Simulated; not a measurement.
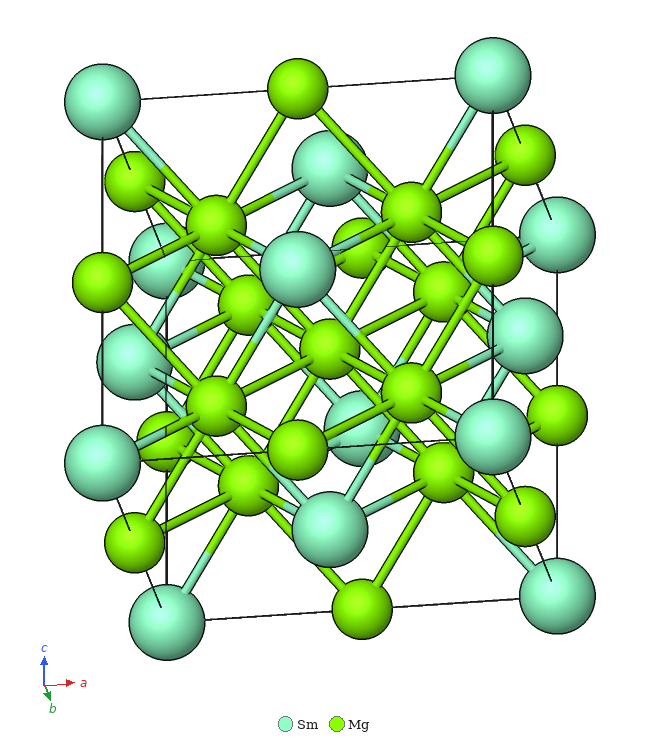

The figure gives a ball-and-stick picture of the atoms, viewed from a general direction. Atoms at the boundary of the conventional unit cell (the box) are drawn once for each face, edge or corner they touch.

The composition is SmMg$_{3}$.

What structure family is shown?

Answer. D0₃ (BiF₃ or Fe₃Al type).

Describe the bonded network.

Answer. The bonds build a three-dimensional framework.

The structure was taken from a structure type known for this compound. The cell was then strained or its atoms displaced on purpose. It was set up as input for a calculation with the program.

Timing: the PBE+U fixed-volume relaxation behind this was stopped at its time limit after 54 s of wall time on 2 threads of Arm Neoverse V2. Shared host; development build.
